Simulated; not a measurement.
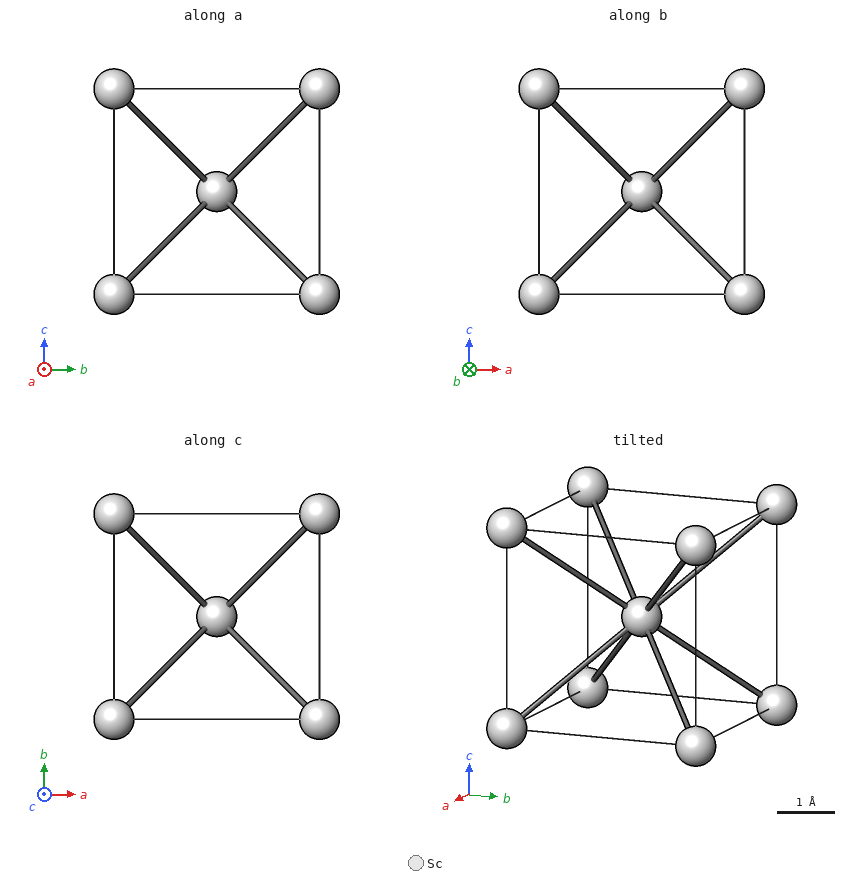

We look at a ball-and-stick model of the crystal along the a axis, along the b axis, along the c axis and slightly off an axis. The wireframe shows the conventional unit cell.

Lattice parameters: a = 3.653 Å, b = 3.653 Å, c = 3.653 Å, α = 90.00°, β = 90.00°, γ = 90.00°. Put a along x and b in the xy plane.

### Convert the drawing into a POSCAR file.

```
Sc
1.0
     3.653    0.000    0.000
     0.000    3.653    0.000
     0.000    0.000    3.653
Sc
2
Direct
  0.0000 0.0000 0.0000
  0.5000 0.5000 0.5000
```

Source of the structure: a structure type filled with this element by a generator (whether the element takes this form wasn't checked). The cell was then strained or its atoms displaced on purpose. A calculation with the program used it as input.

The run behind this took 2.4 s of wall time on one thread (processor not recorded). Launch command: `dft run input.yaml --threads 1 --pin off --max-ram 2048MiB --backend cpu --events-out ev --progress --plain --runs-dir out`. The program was a development build.
